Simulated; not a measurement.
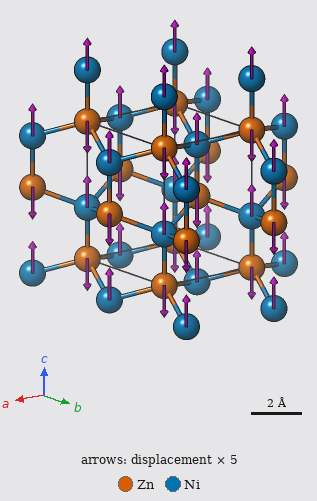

This is a relaxation of a crystal of ZnNi (a generated structure, set up in P6_3mc). The starting structure is drawn; purple arrows show the displacements (the part carried along by the change of the cell is left out), magnified 5 times.

A ball-and-stick model of the cell of the calculation, seen from a free direction.

Level of theory: DFT PBE, scalar-relativistic, plane waves, PAW.

Input file:
```yaml
crystal:
  lattice:
    - [3.826155, 0.0, 0.0]
    - [-1.913077, 3.313547, 0.0]
    - [0.0, 0.0, 6.248085]
  atoms:
    - { symbol: Zn, position: [0.0, 0.0, 0.0] }
    - { symbol: Ni, position: [0.0, 0.0, 0.375] }
    - { symbol: Zn, position: [0.33333333, 0.66666667, 0.5] }
    - { symbol: Ni, position: [0.33333333, 0.66666667, 0.875] }
basis:
  ecutwfc: 420
kpoints:
  mp_grid: { grid: [12, 12, 8] }
hamiltonian:
  xc: pbe
scf:
  occupations: { method: gaussian, width: 0.1 }
output:
  forces: true
  stress: true
  eigenvalues: true
relax:
  adjacent_minimum: "off"
  f_tol: 0.005
  max_steps: 80
  cell: { stress_tol: 0.05 }
```

Launched with:
```bash
dft run input.yaml --threads 2 --pin off --max-ram 4096MiB --backend cpu --events-out ev --progress --plain --runs-dir out
```

Describe the change and its energy.

Answer. After 9 accepted moves (12 points after the start) the energy has fallen by 343 meV per atom. The largest force component goes from 0.015 to under 0.0001 eV/Å. The pressure goes from −1.58 to 0.01 GPa. The line search rejected the trial step at point 7 of the run, counted from 0. At 2 points the geometry stayed and the basis and grid were re-selected for the new cell (energy shift of 0.1 meV per atom at most each time). The largest moves relative to the cell, 0.30 Å, are those of Zn1, Ni2, Zn3 and Ni4. Zn1 goes along −c. Largest moves by element: Zn 0.30 Å, Ni 0.30 Å. The drawn cell changes as follows: a = b 3.826 → 4.097 Å (+7.1 %), c 6.248 → 4.731 Å (−24.3 %); the volume changes by −13.2 %. Some distances before and after: Zn1–Ni2 3.905 → 2.366 Å, Ni2–Zn3 2.343 → 2.366 Å. New near contacts form: Zn1–Ni2 (3.91 → 2.37 Å), Zn3–Ni4 (3.91 → 2.37 Å). Bond angles that change, for instance: Zn1–Ni4–Zn3 109.5° → 90.0°, Ni2–Zn1–Ni4 109.5° → 90.0°, Zn1–Ni4–Zn1 109.5° → 120.0°. The space group (tolerance 0.01 Å) goes from P6_3mc (No. 186) to P6_3/mmc (No. 194).

A run of the PBE cell relaxation behind this (4 atoms in its input) took 2.2 min of wall time on 2 threads of Intel Xeon Platinum 8488C (Sapphire Rapids). The host was shared, so the time is rough. The program was a development build.
